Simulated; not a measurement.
**TiAl₄: density, localisation and related maps**

Input file:

```
crystal:
  lattice:
    - [4.4100566745, -3.0e-09, 0.0]
    - [-2.2050283347, 3.8192211137, 0.0]
    - [0.0, 0.0, 32.64933664]
  atoms:
    - { symbol: Ti, position: [0.0, 0.0, 0.2909706897] }
    - { symbol: Al, position: [0.3333333333, 0.6666666667, 0.2486159044] }
    - { symbol: Al, position: [0.6666666667, 0.3333333333, 0.2486159044] }
    - { symbol: Al, position: [0.3333333333, 0.6666666667, 0.333325475] }
    - { symbol: Al, position: [0.6666666667, 0.3333333333, 0.333325475] }
  periodic: [true, true, false]
basis:
  ecutwfc: 420
kpoints:
  mp_grid: { grid: [12, 12, 1] }
hamiltonian:
  xc: pbe
scf:
  occupations: { method: gaussian, width: 0.1 }
output:
  forces: true
  stress: true
  eigenvalues: true
  write_density: true
  write_potential: true
  elf: true
  volumetric_format: npy
relax:
  adjacent_minimum: "off"
  f_tol: 0.01
  max_steps: 80
  cell: { stress_2d_tol: 0.02 }
```

Launched as:

```sh
dft run input.yaml --threads 1 --pin off --max-ram 2048MiB --backend cpu --events-out ev --progress --plain --runs-dir out
```

The fields are those of the relaxed geometry.

A structure generated by program, which may or may not match a known phase; computed without spin polarisation.

These are results of an electronic-structure code, DFT PBE, scalar-relativistic, plane waves, PAW, not measurements.

In a PAW calculation such maps are meaningful between the atoms, not at the nuclei.

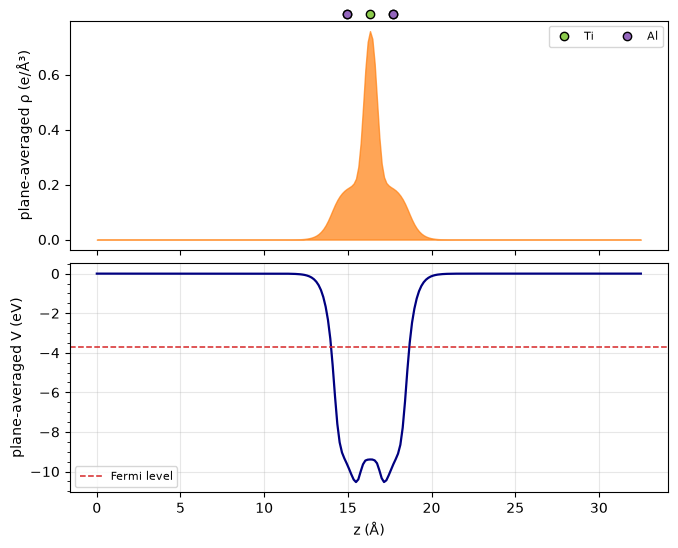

Figure 1. Plane average of the electrostatic potential (local pseudopotential plus Hartree) felt by an electron and of the valence pseudo-density across the slab. Circles mark the heights of the atoms.

What is the work function?

The potential is flat in the vacuum, 3.71 eV above the Fermi level; this is the work function, the same on both faces.

How thick is the slab, and how wide the vacuum?

The outermost nuclei are 2.8 Å apart, in 3 atomic planes; the rest of the cell's height, 29.9 Å, is vacuum.

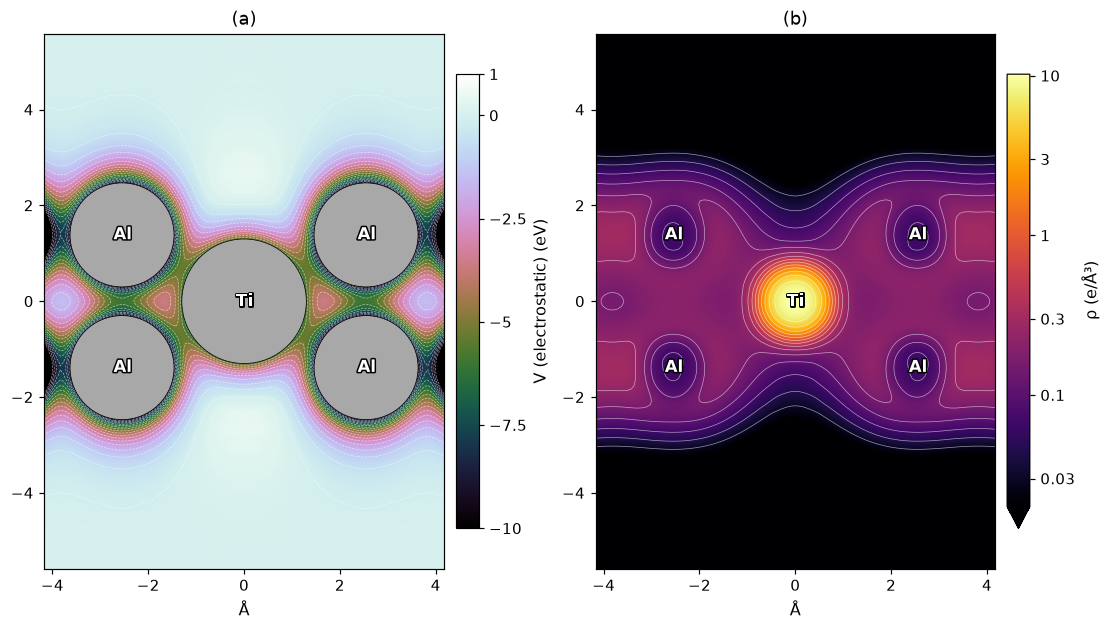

Figure 2. (a) electrostatic potential energy of an electron; (b) valence pseudo-density on the (110) plane of the calculation cell, a cut from vacuum to vacuum. Grey discs cover the atomic cores in the potential map.

Interpret the plot.

The section cuts through Ti and Al sites.
Ti–Al (2.90 Å): ρ at the midpoint is about 0.19 e/Å³.
Al–Al (2.77 Å): ρ is about 0.21 e/Å³ halfway.
The density dies away to nearly zero in the vacuum.

Metal or insulator at this level of theory?

It is gapless in this calculation (a metal or semimetal).

Time and hardware: the PBE cell relaxation behind this (5 atoms in its input) took 2.4 min of wall time on one thread of Arm Neoverse N1, with a peak memory of 0.66 GiB. The host was shared, so the time is rough. The program was a development build.
